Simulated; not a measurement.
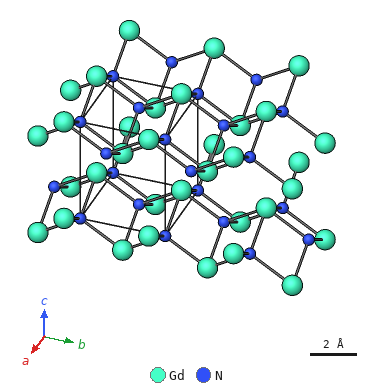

This is the input geometry for a relaxation of a crystal of GdN (built on the PbO type). The picture is a ball-and-stick view of the cell of the calculation, repeated 1 × 2 × 1 with one cell outlined, seen from a free direction.

All numbers below come from DFT PBE, scalar-relativistic, plane waves, PAW.

Input file:
```yaml
crystal:
  lattice:
    - [4.0327182031, 0.0, 0.0]
    - [0.0, 4.0327182031, 0.0]
    - [0.0, 0.0, 5.0815606143]
  atoms:
    - { symbol: Gd, position: [0.5, 0.0, 0.2368], spin: 7.0 }
    - { symbol: Gd, position: [0.0, 0.5, 0.7632], spin: 7.0 }
    - { symbol: "N", position: [0.0, 0.0, 0.0] }
    - { symbol: "N", position: [0.5, 0.5, 0.0] }
basis:
  ecutwfc: 420
  ecutrho_ratio: 4
kpoints:
  mp_grid: { grid: [8, 8, 8] }
hamiltonian:
  xc: pbe
scf:
  occupations: { method: gaussian, width: 0.05 }
output:
  forces: true
  stress: true
  eigenvalues: true
  populations: true
magnetization:
  spin_polarized: true
relax:
  f_tol: 0.01
  max_steps: 60
  cell: { stress_tol: 0.04 }
```

Command:
```bash
dft run input.yaml --threads 2 --pin off --max-ram 2662MiB --backend cpu --events-out ev --progress --plain --runs-dir out
```

### What does the optimiser find from here?

After 11 accepted moves (13 points after the start) the energy has fallen by 441 meV per atom. Largest force component: 3.4 eV/Å at the start, under 0.0001 eV/Å at the end. Pressure: −6.27 GPa at the start and 0.01 GPa at the end. At 2 points the geometry stayed and the basis and grid were re-selected for the new cell (energy shift of 2.6 meV per atom at most each time). The largest moves relative to the cell, 0.042 Å, are those of Gd1 and Gd2. Gd1 goes along +c. N stays in place. Cell: a = b 4.033 → 4.298 Å (+6.6 %), c 5.082 → 3.565 Å (−29.8 %). Volume −20.3 %. Some distances before and after: Gd1–Gd1 5.082 → 3.565 Å, Gd1–Gd2 3.910 → 3.528 Å, Gd1–Gd2 (another image) 3.731 → 3.518 Å, Gd1–N3 2.348 → 2.324 Å. Among the angles between lasting bonds that change: N3–Gd1–N3 118.3° → 135.2°, Gd1–N3–Gd1 118.3° → 135.2°, Gd1–N3–Gd2 105.2° → 98.4°. The space group stays P4/nmm (No. 129). The run may lie on a higher electronic state than the lowest, so the end point isn't shown to be the ground-state structure. Cost: 4.8 min on 2 threads of Arm Neoverse V2 (shared host), peak memory 0.6 GiB.

Step by step:

| step | E − E(0), meV/atom | largest force component, eV/Å | pressure, GPa | volume, Å³/atom | note |
| --- | --- | --- | --- | --- | --- |
| 0 | 0.00 | 3.4464 | -6.27 | 20.660 |  |
| 1 | -236.58 | 0.6327 | 2.90 | 20.532 |  |
| 2 | -311.66 | 0.1547 | 0.64 | 21.083 |  |
| 3 | -344.77 | 0.0360 | -0.82 | 20.713 |  |
| 4 | -373.03 | 0.1836 | -1.27 | 19.831 |  |
| 5 | -400.63 | 0.3454 | -0.72 | 18.721 |  |
| 6 | -423.47 | 0.4622 | 0.30 | 17.524 |  |
| 7 | -433.89 | 0.2761 | -2.71 | 16.887 |  |
| 8 | -437.69 | 0.0312 | 1.19 | 16.245 |  |
| 9 | -437.77 | 0.0072 | -0.38 | 16.448 |  |
| 10 | -438.01 | 0.0037 | 0.01 | 16.476 |  |
| 11 | -440.59 | 0.0028 | 0.21 | 16.476 | same geometry, new basis |
| 12 | -440.72 | 0.0001 | 0.01 | 16.460 |  |
| 13 | -440.70 | 0.0000 | 0.01 | 16.460 | same geometry, new basis |

The structure at the end:

```xyz
4
Lattice="4.2975 0.0000 0.0000 0.0000 4.2975 0.0000 0.0000 0.0000 3.5651" Properties=species:S:1:pos:R:3 pbc="T T T"
Gd    2.1488    0.0000    0.8861
Gd    0.0000    2.1488    2.6790
N     0.0000    0.0000    3.5651
N     2.1488    2.1488    3.5651
```

The end point in the same view:

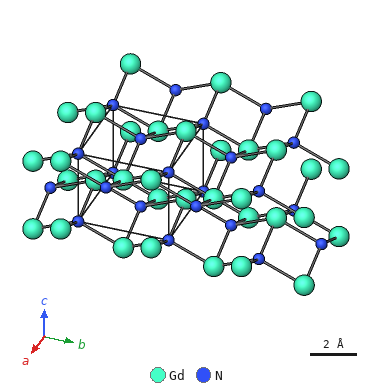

Limits of the set-up: without a dispersion correction the spacing of layers or molecules that only dispersion holds together is unreliable.
